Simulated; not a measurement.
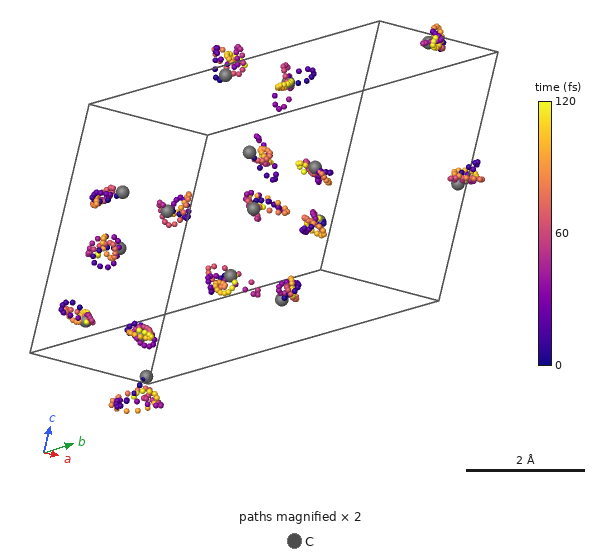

A Born-Oppenheimer molecular dynamics run of a 16-atom cell of C, 120 fs long. It starts from the last geometry of an earlier run, with fresh velocities. Dots mark each atom's position at evenly spaced times, coloured by time; spheres stand at the starting positions. The excursions are magnified 2 times. Seen slightly off an axis in the reduced simulation cell.

All numbers below come from an electronic-structure code, DFT PBE, scalar-relativistic, plane waves, PAW. Run with plane-wave cutoff 420 eV; k-point mesh 3 × 3 × 3; Fermi-Dirac smearing 0.24 eV; volume 1.1 times that of the reference cell; Langevin thermostat (NVT); set temperature 2240 K, then to 300 K over 90 steps, then to 300 K over 30 steps; time step 1 fs; friction 0.02 per fs.

**How do the atoms move?**

Root-mean-square distances from the starting positions over the second half, with the common drift of all atoms taken out: C 0.17 Å. That is small against the typical shortest distance between atoms in the first frame, about 1.5 Å: the atoms vibrate about their sites and the arrangement holds. Under the programmed temperature the kinetic temperature goes from 2508 K (first eighth) to 1109 K (last eighth), with a peak of 3240 K. That is well off the final set point of 300 K. The potential energy in the second half lies on average 97.3 meV per atom below the first frame.

Cost: the PBE dynamics run behind this (16 atoms in its input) needed 9.9 min of wall time on one thread of Arm Neoverse V2. Command: `dft run input.yaml --threads 1 --pin off --max-ram 3072MiB --backend cpu --events-out ev --progress --plain --runs-dir out`. The host was shared, and the program was a development build.
